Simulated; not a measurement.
System: In₃GaP₄, space group P-43m (No. 215) (cell built by us, not taken from a database).

The given structure:
```
CELL_PARAMETERS angstrom
5.79239 0.00000 0.00000
0.00000 5.79239 0.00000
0.00000 0.00000 5.79239
ATOMIC_POSITIONS crystal
Ga 0.00000 0.00000 0.00000
P 0.23886 0.23886 0.23886
In 0.50000 0.50000 0.00000
P 0.76114 0.76114 0.23886
In 0.50000 0.00000 0.50000
P 0.76114 0.23886 0.76114
In 0.00000 0.50000 0.50000
P 0.23886 0.76114 0.76114
```

How it was computed, with an electronic-structure code: Born effective charges by linear response at the zone centre, in units of the proton charge, Cartesian axes of the given cell; DFT, r2SCAN, plane waves, PAW. Level: r2SCAN, no spin polarisation.

```json
{"setting": "periodic directions", "value": "3"}
{"setting": "potentials", "value": "PAW"}
{"setting": "wave cutoff", "value": "500 eV"}
{"setting": "k mesh", "value": "4×4×4"}
```

Predict the mean Born effective charge of each atom. The cases: Ga; P 1; In 1; P 2; In 2; P 3; In 3; P 4.

In 1, In 2 and In 3 share the largest size, 2.53 e, and the charges add up to 0.00 e. In 1, In 2 and In 3 are equally anisotropic; for In 1: its diagonal components run from 2.29 to 2.65 e. The Born charge xx, in e, is 2.394 for Ga, −2.496 for P 1, 2.647 for In 1, −2.496 for P 2, 2.647 for In 2, −2.496 for P 3, 2.295 for In 3 and −2.496 for P 4. The Born charge zz, in e, is 2.394 for Ga, −2.496 for P 1, 2.295 for In 1, −2.496 for P 2, 2.647 for In 2, −2.496 for P 3, 2.647 for In 3 and −2.496 for P 4.

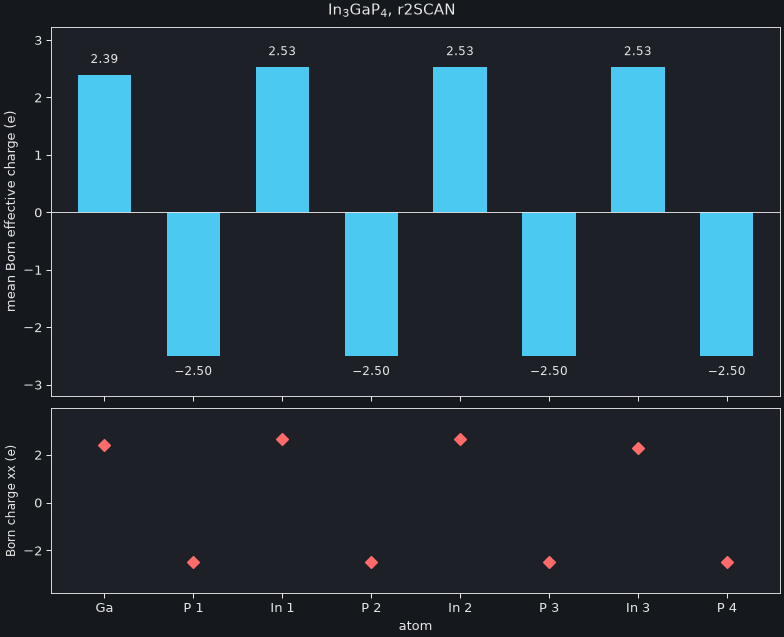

Time and hardware: the run behind this (8 atoms in its input) took 43 s on 4 threads of AMD EPYC 9B45 (Zen 5), with a peak memory of 2.4 GiB. Launch command: `dft run input.yaml --threads 4 --pin off --max-ram 6451MiB --backend cpu --events-out ev --progress --plain --runs-dir out`. The host was shared, and the program was a development build.
